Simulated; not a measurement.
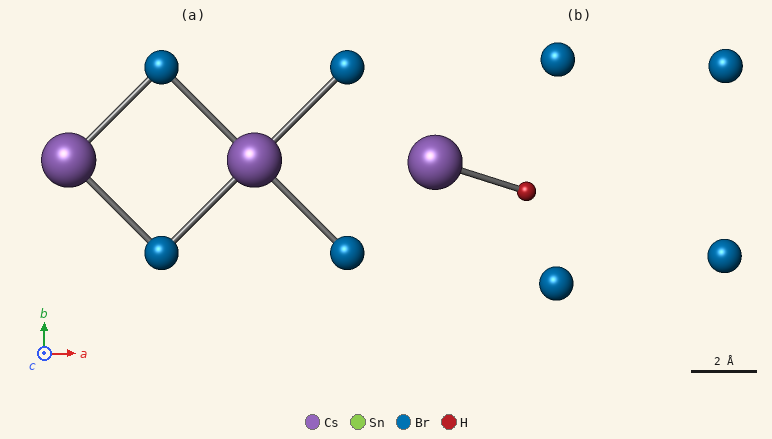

Left: perfect CsSnBr$_{3}$. Right: the same region with a pair of point defects, after relaxing the atoms in a supercell of 40 sites. The picture is a ball-and-stick view of the atoms within 5.4 Å of one point, in a slice 5.0 Å thick across the line of sight, seen along the c axis.

The calculation used DFT, PBEsol, PAW, plane waves. (plane-wave cutoff 420 eV; k-point mesh 1 × 1 × 1; mesh shifted by (0.25, 0.25, 0.25); no spin polarisation) Fermi-Dirac smearing of 0.01 eV. A uniform background neutralises the charged cell. The axes drawn are those of the host's conventional cell.

Q: Which defect is it?

A: A caesium atom is taken out (a vacancy) and an extra hydrogen atom is put between the host's atoms (an interstitial), the two sites 2.9 Å apart.

The charge state of the cell is −2.

Q: What does the relaxation do around it?

A: Around the empty Cs site the host had ; after relaxation the nearest atoms are 1 H at 3.77 Å, 2 Br at 3.93 to 3.95 Å. The H atom starts at a place that has, in the undisturbed host, about 4 Br at 2.87 to 2.88 Å, 2 Cs at 2.87 to 2.88 Å around it and ends with 1 Sn at 1.83 Å. Of the host's atoms, a bromine atom moves furthest from its site, by 1.00 Å. The H atom itself moves about 1.47 Å from where it was put, the exact value depending on how a shift of the host is counted.

Limits of the set-up: the cell is charged, on a uniform background, and energies carry no finite-size correction.

Time and hardware: the PBEsol relaxation behind this (40 atoms in its input) took 3 min (wall time) on 7 threads of Arm Neoverse V2. Command: `dft run in.yaml --threads 7 --pin off --max-ram 13300MiB --runs-dir r --events-out ev --progress --plain`. The machine was shared, and the program was a development build.
